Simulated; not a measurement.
# Run report: EuO, single-point calculation

EuO (Fm-3m, 2 atoms in the cell), computed with DFT, PBE, plane waves, PAW, spin-orbit coupling.

The structure was built on a prototype by a generator; it need not be a known phase. The run did not end well. Figures and captions count atoms from 1; the log counts them from 0 in places.

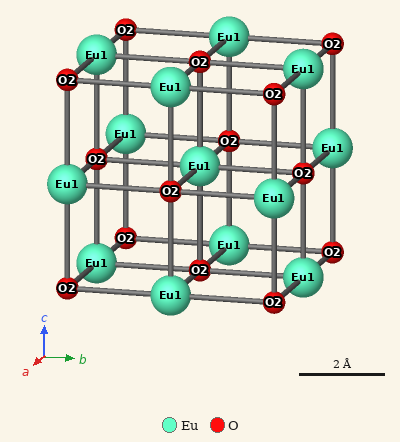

The structure (ball-and-stick view of the cell 4 times as large as that of the calculation, set on its symmetry axes, seen slightly off an axis; atoms are numbered from 1 in the order of the input). An atom can appear more than once, as a periodic image. Near neighbours in the periodic cell (some may lie outside the picture): Eu has 6 O at 2.53 Å; O has 6 Eu at 2.53 Å.

**The input**
```yaml
crystal:
  lattice:
    - [0.0, 2.5271058457, 2.5271058457]
    - [2.5271058457, 0.0, 2.5271058457]
    - [2.5271058457, 2.5271058457, 0.0]
  atoms:
    - { symbol: Eu, position: [0.5, 0.5, 0.5], spin: 7.0, spin_axis: [0.0, 0.0, 1.0] }
    - { symbol: O, position: [0.0, 0.0, 0.0] }
  symmetry: { detect: false }
basis:
  ecutwfc: 420
  ecutrho_ratio: 4
kpoints:
  mp_grid: { grid: [12, 12, 12] }
hamiltonian:
  xc: pbe
scf:
  occupations: { method: gaussian, width: 0.05 }
output:
  forces: true
  stress: true
  write_density: true
  write_potential: true
  elf: true
  volumetric_format: npy
magnetization:
  noncollinear: true
  spin_orbit: true
accuracy: medium
```

Launched with:
```bash
dft run input.yaml --threads 4 --pin off --max-ram 7168MiB --backend cpu --events-out ev --progress --plain --runs-dir out
```

**Log**
```
Warning: output.stress: scf.convergence.dr2_threshold = 1e-7 eV (the SCF's general default) is looser than the 2e-10 eV advised for a printed stress (1e-10 eV for each atom of the cell: 2). What an SCF threshold leaves in a stress goes as its square root, and in the free energy as the threshold itself, and one threshold admits the most on a small cell: of the crystals measured, under no hybrid functional and no lock of the moments, on runs that ended without the residual-converged pass, on stresses that held no estimate of that error, the worst erred by over 100 MPa in a component at 1e-7 eV an atom and by under 5 at 1e-10. Set scf.convergence.dr2_threshold to 2e-10 eV or tighter. The threshold is an SCF's pass mark: one that does not reach it within its budget of iterations ends unconverged, or closes short of it on a stop that the run arms, and scf.convergence.dr2_threshold's page says what that costs each kind of run
band count auto-derived: 38, from the close of a first SCF at 32 (N_el = 23.0; filled up to band 23; 32 by the electrons, moments and atoms)
Engine: dft, x86_64-unknown-linux-gnu
Pseudopotentials: kind: paw_fr
Pseudopotential: Eu, paw_fr, valence charge 17, recommended cutoff 420 eV (normal), Eu.paw#standard-fr
Pseudopotential: O, paw_fr, valence charge 6, recommended cutoff 420 eV (normal), O.paw#standard-fr
Functional definition: PBE
  parameter kappa = 0.804
  parameter beta = 0.06672455060314922
  exchange = pbe_x(kappa = kappa, mu = beta*pi^2/3)
  correlation = pbe_c(beta = beta)
Crystal: 2 atoms, lattice volume = 32.278 Å³
Basis set: ecut = 420 eV, 609 PW (Γ), exchange–correlation on 48×48×48 points (8 copies of the dense FFT grid, shifted against one another)
Bands: 32, of which v1, the nominal top of the filled ones, is band 23 counted from 1 (22 counted from 0)
Symmetry: 1 space group operations
k-points: 1728
Projection manifold: j_resolved (fully-relativistic pseudo-atomic orbitals)
Non-local potential: Eu, projectors of the file, l = 0: 3, l = 1: 4, l = 2: 4, l = 3: 6
Non-local potential: O, projectors of the file, l = 0: 2, l = 1: 4, l = 2: 2
PAW form: soft (Blöchl's): semilocal exchange-correlation on the pseudo side does not see the compensation charge
PAW one-centre angular grid: Eu, 590 points (default); XC on 64 Gauss nodes
PAW one-centre angular grid: O, 110 points (default); XC on 64 Gauss nodes
Initial density: superposition of atomic densities (chi_scale 0.1, normalization cell)
Starting moments: Σ|m| = 7 μB on 1 of 2 sites
Initial wavefunctions: pseudopotential atomic-orbital guess
Functional: x = pbe(κ = 0.804, μ = 0.2195149727645171), c = pbe(β = 0.06672455060314922)
SCF iter   1: F=—  HF=-9345.231769 eV  |F-HF|=—  |Δ(HF+E_count)|=         —  Δρ=5.73e-1  dr2=5.81e0  dr2_m=2.42e1  ethr=3.10e-3  |M|=6.90e0 ∫|m|=7.08e0 μB  |m|>n=0.0e0 m-floor=0.0e0 τ_xc=0.0e0 mc-row=0.0e0  β_m=1.00  ⟨swp⟩=5.6  Hψ=252677  notcnv=0  defer=16
preconditioner: auto → Kerker (q_TF=auto, 2.578 Å⁻¹)  [metal: Δε(μ)=0.021 eV  Ē_g=11.735 eV  σ=0.050 eV  W_gap=0.23  n_scr=14 (ndim 8)  ℏωp=30.0 eV  f_vac=0.000  D(μ)=0.89/eV (n_scr^D=8)]
spin=Noncollinear: Kerker preconditioning applied to the charge; magnetization (m_x, m_y, m_z) channels mix plain (no charge-response kernel on spin).
SCF iter   2: F=—  HF=-9338.532398 eV  |F-HF|=—  |Δ(HF+E_count)|=    6.70e0  Δρ=6.64e-2  dr2=1.52e0  dr2_m=3.27e-1  ethr=3.10e-3  |M|=6.88e0 ∫|m|=7.04e0 μB  |m|>n=4.0e-3 m-floor=4.0e-3 τ_xc=8.1e-4 mc-row=4.0e-3  β_m=1.00  ⟨swp⟩=3.5  Hψ=168427  notcnv=0  defer=5783
SCF iter   3: F=—  HF=-9340.285935 eV  |F-HF|=—  |Δ(HF+E_count)|=    1.75e0  Δρ=3.29e-2  dr2=1.96e-1  dr2_m=5.93e-3  ethr=3.10e-3  |M|=6.82e0 ∫|m|=7.00e0 μB  |m|>n=3.1e-3 m-floor=3.1e-3 τ_xc=1.2e-3 mc-row=3.1e-3  β_m=0.30  ⟨swp⟩=3.9  Hψ=110945  notcnv=0  defer=6140
SCF iter   4: F=—  HF=-9343.573649 eV  |F-HF|=—  |Δ(HF+E_count)|=    3.29e0  Δρ=3.74e-2  dr2=3.73e-1  dr2_m=3.22e-2  ethr=8.51e-4  |M|=6.93e0 ∫|m|=7.10e0 μB  |m|>n=9.4e-4 m-floor=9.4e-4 τ_xc=1.4e-3 mc-row=9.4e-4  β_m=1.00  ⟨swp⟩=3.8  Hψ=111369  notcnv=0  defer=6161
SCF iter   5: F=—  HF=-9345.238967 eV  |F-HF|=—  |Δ(HF+E_count)|=    1.67e0  Δρ=3.31e-2  dr2=2.83e-1  dr2_m=2.87e-2  ethr=8.51e-4  |M|=6.92e0 ∫|m|=7.09e0 μB  |m|>n=0.0e0 m-floor=0.0e0 τ_xc=1.4e-3 mc-row=0.0e0  β_m=1.00  ⟨swp⟩=3.4  Hψ=124271  notcnv=0  defer=6146
SCF iter   6: F=—  HF=-9345.816236 eV  |F-HF|=—  |Δ(HF+E_count)|=   5.77e-1  Δρ=4.09e-2  dr2=3.68e-1  dr2_m=1.24e-1  ethr=8.51e-4  |M|=6.75e0 ∫|m|=6.91e0 μB  |m|>n=0.0e0 m-floor=0.0e0 τ_xc=1.4e-3 mc-row=0.0e0  β_m=0.30  ⟨swp⟩=5.8  Hψ=156282  notcnv=0  defer=6254
SCF iter   7: F=—  HF=-9346.033758 eV  |F-HF|=—  |Δ(HF+E_count)|=   2.18e-1  Δρ=6.37e-3  dr2=1.03e-2  dr2_m=1.69e-3  ethr=8.51e-4  |M|=6.88e0 ∫|m|=7.05e0 μB  |m|>n=0.0e0 m-floor=0.0e0 τ_xc=1.4e-3 mc-row=0.0e0  β_m=1.00  ⟨swp⟩=4.3  Hψ=123300  notcnv=0  defer=6390
SCF iter   8: F=—  HF=-9346.175509 eV  |F-HF|=—  |Δ(HF+E_count)|=   1.42e-1  Δρ=9.21e-3  dr2=1.65e-2  dr2_m=6.27e-3  ethr=4.49e-5  |M|=6.84e0 ∫|m|=7.02e0 μB  |m|>n=0.0e0 m-floor=0.0e0 τ_xc=1.4e-3 mc-row=0.0e0  β_m=0.30  ⟨swp⟩=3.9  Hψ=117451  notcnv=0  defer=6221
SCF iter   9: F=—  HF=-9346.239200 eV  |F-HF|=—  |Δ(HF+E_count)|=   6.37e-2  Δρ=2.06e-3  dr2=2.06e-4  dr2_m=3.15e-4  ethr=4.49e-5  |M|=6.87e0 ∫|m|=7.05e0 μB  |m|>n=0.0e0 m-floor=0.0e0 τ_xc=1.4e-3 mc-row=0.0e0  β_m=1.00  ⟨swp⟩=3.1  Hψ=101803  notcnv=0  defer=6115
SCF iter  10: F=—  HF=-9346.273963 eV  |F-HF|=—  |Δ(HF+E_count)|=   3.48e-2  Δρ=6.92e-4  dr2=1.79e-5  dr2_m=3.57e-5  ethr=8.95e-7  |M|=6.89e0 ∫|m|=7.07e0 μB  |m|>n=0.0e0 m-floor=0.0e0 τ_xc=1.5e-3 mc-row=0.0e0  β_m=1.00  ⟨swp⟩=3.1  Hψ=115849  notcnv=0  defer=6061
SCF iter  11: F=—  HF=-9346.289946 eV  |F-HF|=—  |Δ(HF+E_count)|=   1.60e-2  Δρ=7.08e-4  dr2=2.00e-5  dr2_m=3.75e-5  ethr=7.80e-8  |M|=6.89e0 ∫|m|=7.07e0 μB  |m|>n=0.0e0 m-floor=0.0e0 τ_xc=1.5e-3 mc-row=0.0e0  β_m=0.30  ⟨swp⟩=3.3  Hψ=134800  notcnv=0  defer=6066
Mixer restart at iter 11: flushing history
spin-set hold released at iteration 11 (settled: charge residual and site-moment steps within their bounds): the magnetisation degrees of freedom join the quasi-Newton model from the next iteration; the mixer history was flushed
SCF iter  12: F=—  HF=-9346.297699 eV  |F-HF|=—  |Δ(HF+E_count)|=   7.75e-3  Δρ=8.26e-4  dr2=1.59e-4  dr2_m=1.95e-5  ethr=7.80e-8  |M|=6.89e0 ∫|m|=7.08e0 μB  |m|>n=0.0e0 m-floor=0.0e0 τ_xc=1.5e-3 mc-row=0.0e0  β_m=0.65  ⟨swp⟩=3.7  Hψ=119632  notcnv=0  defer=6063
SCF iter  13: F=—  HF=-9346.308513 eV  |F-HF|=—  |Δ(HF+E_count)|=   1.08e-2  Δρ=9.04e-3  dr2=1.94e-2  dr2_m=6.05e-3  ethr=7.80e-8  |M|=6.86e0 ∫|m|=7.04e0 μB  |m|>n=0.0e0 m-floor=0.0e0 τ_xc=1.6e-3 mc-row=0.0e0  β_m=0.41  ⟨swp⟩=4.8  Hψ=179532  notcnv=0  defer=6067  recentre
SCF iter  14: F=—  HF=-9346.305590 eV  |F-HF|=—  |Δ(HF+E_count)|=   2.92e-3  Δρ=5.62e-4  dr2=6.81e-7  dr2_m=2.35e-5  ethr=7.80e-8  |M|=6.89e0 ∫|m|=7.08e0 μB  |m|>n=0.0e0 m-floor=0.0e0 τ_xc=1.6e-3 mc-row=0.0e0  β_m=0.71  ⟨swp⟩=4.1  Hψ=168258  notcnv=0  defer=6067
SCF iter  15: F=—  HF=-9346.305637 eV  |F-HF|=—  |Δ(HF+E_count)|=   4.69e-5  Δρ=4.21e-4  dr2=1.41e-5  dr2_m=1.32e-5  ethr=2.96e-9  |M|=6.89e0 ∫|m|=7.08e0 μB  |m|>n=0.0e0 m-floor=0.0e0 τ_xc=1.6e-3 mc-row=0.0e0  β_m=0.71  ⟨swp⟩=2.8  Hψ=108117  notcnv=0  defer=5985
SCF iter  16: F=—  HF=-9346.305638 eV  |F-HF|=—  |Δ(HF+E_count)|=   1.68e-6  Δρ=7.34e-5  dr2=1.30e-6  dr2_m=2.76e-7  ethr=2.96e-9  |M|=6.89e0 ∫|m|=7.08e0 μB  |m|>n=0.0e0 m-floor=0.0e0 τ_xc=1.6e-3 mc-row=0.0e0  β_m=0.85  ⟨swp⟩=2.1  Hψ=90039  notcnv=0  defer=5985
```

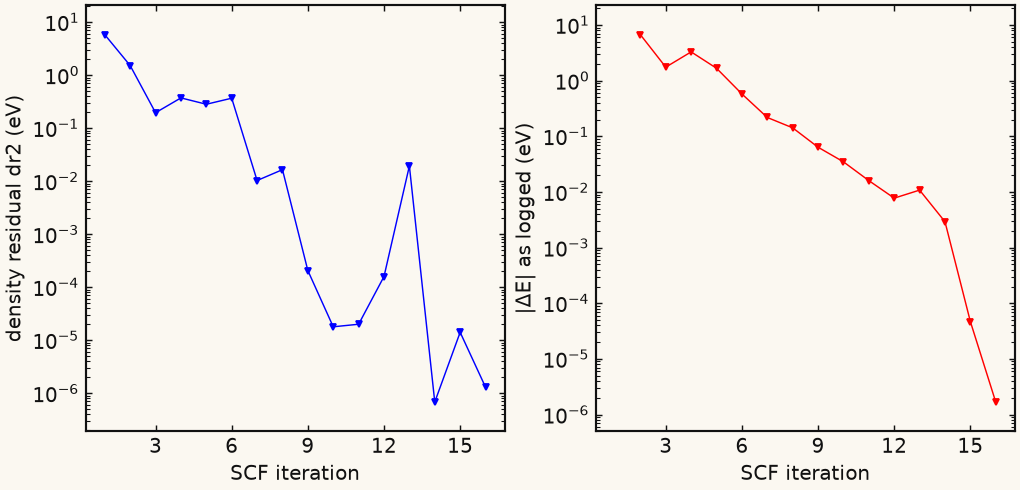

Convergence of the self-consistent field: density residual dr2 and size of the energy change against the SCF iteration. The run ended after 16 iterations.

**Outcome**

```csv
quantity,value
outcome,stopped at the time limit
space group (tolerance 0.01 Å),Fm-3m (225)
hardware,"4 threads of Intel Xeon (Sapphire Rapids), 32 GiB of memory available, shared host"
wall time,2.4 min (CPU time 9.4 min)
peak memory,3 GiB
```

**What went wrong**

Settings chosen away from the usual ones: crystal.symmetry = {"detect": false}, accuracy = "medium". The run was cut off by its time limit, so the output is incomplete. The program warns: the SCF threshold is looser than advised for the printed stress.
